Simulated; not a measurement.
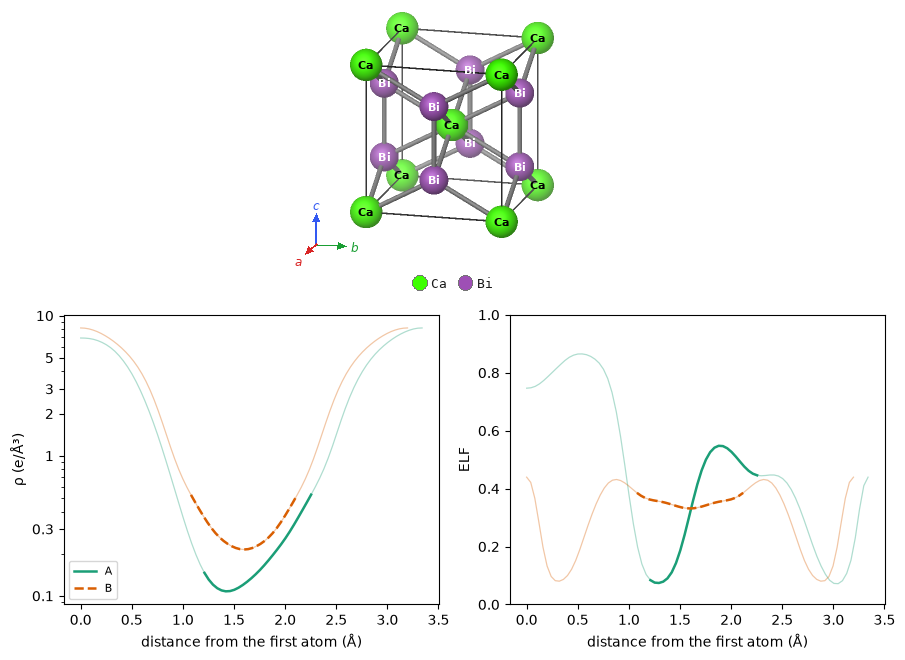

*CaBi2. Valence pseudo-density and electron localisation function along straight lines between neighbouring atoms. Thin, pale parts lie inside the atomic spheres. The structure is drawn too.*

Space group I4/mmm; a structure generated by program, which may or may not match a known phase.

Computed with an electronic-structure code, DFT PBE, scalar-relativistic, plane waves, PAW.

Core electrons are frozen (PAW), and the valence fields are smoothed inside the atomic spheres.

> Which curve belongs to which contact (Bi–Bi and Ca–Bi)? The first atom named is at distance zero.

Curve A: Ca–Bi (3.34 Å): the density is about 0.13 e/Å³ at the midpoint, with its minimum of 0.11 e/Å³ about 1.4 Å from Ca; the ELF peaks at about 0.55 in the valence shell of Bi, 1.5 Å from its nucleus, and drops to about 0.05 between the two atoms; no shared electron pair shows on this line. Curve B: Bi–Bi (3.20 Å): the density is about 0.21 e/Å³ at the midpoint; the ELF is about 0.35 at the midpoint.

Time and hardware: the PBE cell relaxation behind this (3 atoms in its input) needed 3.5 min on one thread of Arm Neoverse V2, with a peak memory of 0.61 GiB. The host was shared, so the time is rough. The program was a development build.
